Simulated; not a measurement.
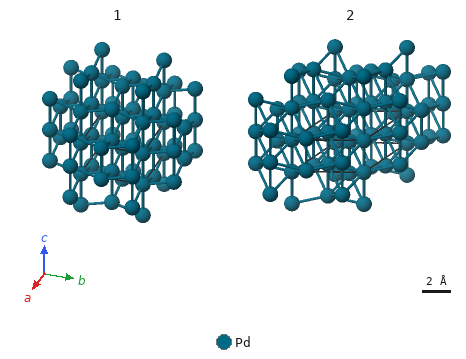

Two geometries of crystalline Pd (a generated structure, set up in I4_1/amd), drawn at one scale. One is the start of a relaxation, the other its converged end. The picture is a ball-and-stick view of the conventional cell (2 times the calculation's cell), repeated 1 × 1 × 2 with one cell outlined, seen from a free direction. Lengths and directions refer to the drawn axes.

These are results of DFT, PBE, plane waves (420 eV) with PAW, scalar-relativistic, not measurements. Set-up: plane-wave cutoff 420 eV; k-point mesh 13 × 13 × 9; occupations fermi dirac; smearing width 0.05 eV; collinear spin; cell and atoms relaxed; force threshold 0.01 eV/Å; at most 60 steps.

> Which one is relaxed?

Structure 2 is the relaxed one. Phase: beta-Sn type. No atom moves by more than 0.005 Å relative to the cell. The volume changes by +0.7 %, with a = b 4.837 → 5.319 Å (+10.0 %), c 2.641 → 2.716 Å (+2.8 %), α 90.0° → 90.1°, β 90.0° → 90.1°, γ 90.0° → 125.9°. Among the contacts that change: Pd–Pd 3.666 → 2.768 Å, Pd–Pd 2.507 → 2.745 Å, Pd–Pd 2.641 → 2.716 Å. New near contacts form: Pd–Pd (3.67 → 2.77 Å), Pd–Pd (3.67 → 2.78 Å). Bond angles that change, for instance: Pd–Pd–Pd 94.0° → 127.7°, Pd–Pd–Pd 94.0° → 60.8°. The space group (tolerance 0.01 Å) goes from I4_1/amd (No. 141) to C2/c (No. 15). Over 20 accepted moves (24 points after the start) the energy falls by 348 meV per atom. The largest force component goes from 0.00031 to under 0.0001 eV/Å. Pressure: 15.67 GPa at the start and 0.01 GPa at the end. The line search rejected the trial step at point 12 of the run, counted from 0. The SCF was repeated 3 times at an unchanged geometry on a basis and grid sized afresh for the cell, which shifted the energy by 67.2 meV per atom at most. The program noted that the starting moments weren't kept.

Run time: a run of the PBE relaxation behind this (2 atoms in its input) needed 28 min on one thread of Intel Xeon Platinum 8259CL (Skylake/Cascade Lake). The command was `dft run input.yaml --threads 1 --pin off --max-ram 3584MiB --backend cpu --events-out ev --progress --plain --runs-dir out`. The host was shared, so the time is rough. The program was a development build.
